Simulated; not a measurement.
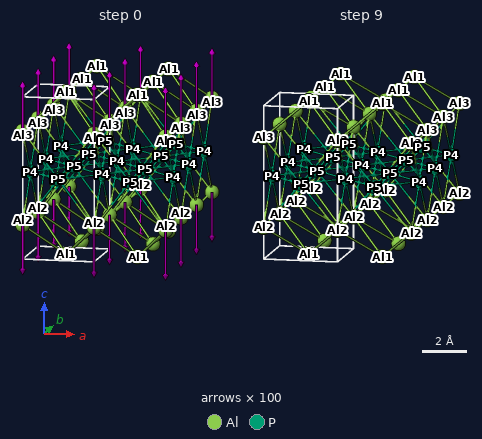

The structure of solid Al₃P₂ (a generated structure, set up in P4/mmm) (coarse preliminary run) before (left) and after (right) a relaxation, at one scale. The purple arrows give the displacements (the part carried along by the change of the cell is left out), magnified 100 times.

The picture is a ball-and-stick view of the cell of the calculation, repeated 2 × 3 × 1 with one cell outlined, seen slightly off an axis.

All numbers below come from DFT PBE, scalar-relativistic, plane waves, PAW.

Input
```yaml
crystal:
  lattice:
    - [3.3426604204, 0.0, 0.0]
    - [0.0, 3.3426604204, 0.0]
    - [0.0, 0.0, 7.5420795238]
  atoms:
    - { symbol: Al, position: [0.5, 0.5, 0.0] }
    - { symbol: Al, position: [0.0, 0.0, 0.2096737912] }
    - { symbol: Al, position: [0.0, 0.0, 0.7903262088] }
    - { symbol: P, position: [0.0, 0.5, 0.5] }
    - { symbol: P, position: [0.5, 0.0, 0.5] }
basis:
  ecutwfc: 420
kpoints:
  mp_grid: { grid: [6, 6, 2] }
hamiltonian:
  xc: pbe
scf:
  occupations: { method: gaussian, width: 0.1 }
  lower_state_search: "off"
output:
  forces: true
  stress: true
  eigenvalues: true
relax:
  adjacent_minimum: "off"
  f_tol: 0.04
  max_steps: 70
  cell: { stress_tol: 0.4 }
```

Command:
```bash
dft run input.yaml --threads 1 --pin off --max-ram 2560MiB --backend cpu --events-out ev --progress --plain --runs-dir out
```

> Describe what moved and what it gained.

The energy falls by 84.8 meV per cell of the calculation in 6 accepted moves (9 points after the start). Largest force component: 0.0031 eV/Å at the start, 0.0053 eV/Å at the end. Pressure: 0.46 GPa at the start and 0.00 GPa at the end. The line search rejected the trial steps at points 3, 6 of the run, counted from 0. The SCF was repeated once at an unchanged geometry on a basis and grid sized afresh for the cell, which shifted the energy by 1.2 meV per cell of the calculation at most. The largest moves relative to the cell, 0.024 Å, are those of Al2 and Al3. Al3 goes along +c. P stays in place. The volume changes by +0.9 %, with a = b 3.343 → 3.455 Å (+3.4 %), c 7.542 → 7.126 Å (−5.5 %). Among the contacts that change: Al2–Al3 3.163 → 2.941 Å, P4–P5 2.364 → 2.443 Å, Al2–P4 2.755 → 2.713 Å, Al1–Al2 2.844 → 2.851 Å. The space group stays P4/mmm (No. 123). The run took 18 s on 1 thread of Intel(R) Xeon(R) Platinum 8488C (Sapphire Rapids), with other jobs on the host, peak memory 0.4 GiB.

Limits of the set-up: the k-point mesh may be coarse for a cell with partly filled bands.
